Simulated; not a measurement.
System: KRb2CrF6, space group P1 (No. 1), 10 atoms in the cell, a distorted cell.

```
F Rb K Cr
1.0
    -0.07283    4.24634    4.23884
     4.27107   -0.06359    4.22960
     4.25648    4.22251   -0.04900
F Rb K Cr
6 2 1 1
Cartesian
  1.7659 4.2646 4.2607
  4.2348 1.9148 4.2404
  6.5784 4.1655 4.1895
  4.1012 6.6080 4.2280
  4.2866 4.1783 1.8112
  4.2812 4.2257 6.4944
  2.1681 2.0955 2.1434
  6.3802 6.2915 6.4303
  4.3236 4.2237 4.2668
  -0.0186 4.2348 4.2404
```

Method: DFT with r2SCAN, PAW plane waves, spin-polarised, 4×4×4 k mesh, 500 eV cutoff, Fermi-Dirac smearing of 0.036 eV.

What Bader charges does it give?

The Bader charges are Cr +2.01 e, Rb +0.91 e, K +0.87 e and F −0.78 e. Summed over the cell, Cr gives up most (2.0 e) and F takes most (4.7 e). The largest moments sit on Cr, up to 2.8 μB; the cell's net moment is 3.0 μB.

The atoms aren't at rest in this cell (largest force 3.2 eV/Å), so the relaxed material can differ. The cell is at 5 GPa in this functional.

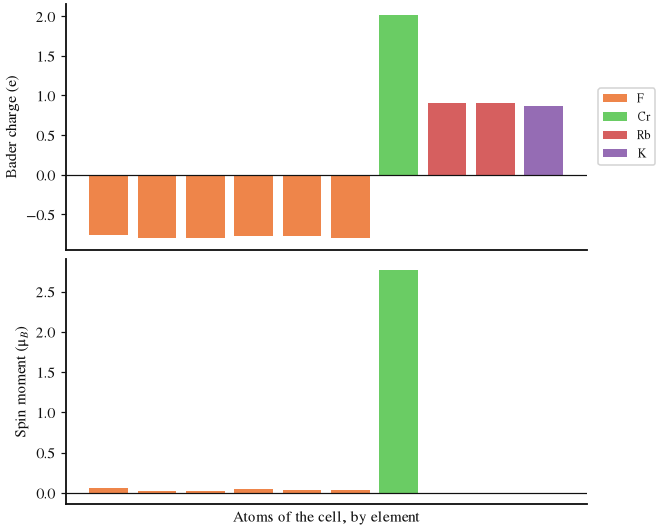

Bader charges of the atoms (positive: electrons lost), with their spin moments below.

The run behind this (10 atoms in its input) needed 2.2 min (wall time) on 2 threads (processor not recorded). The program was a development build.
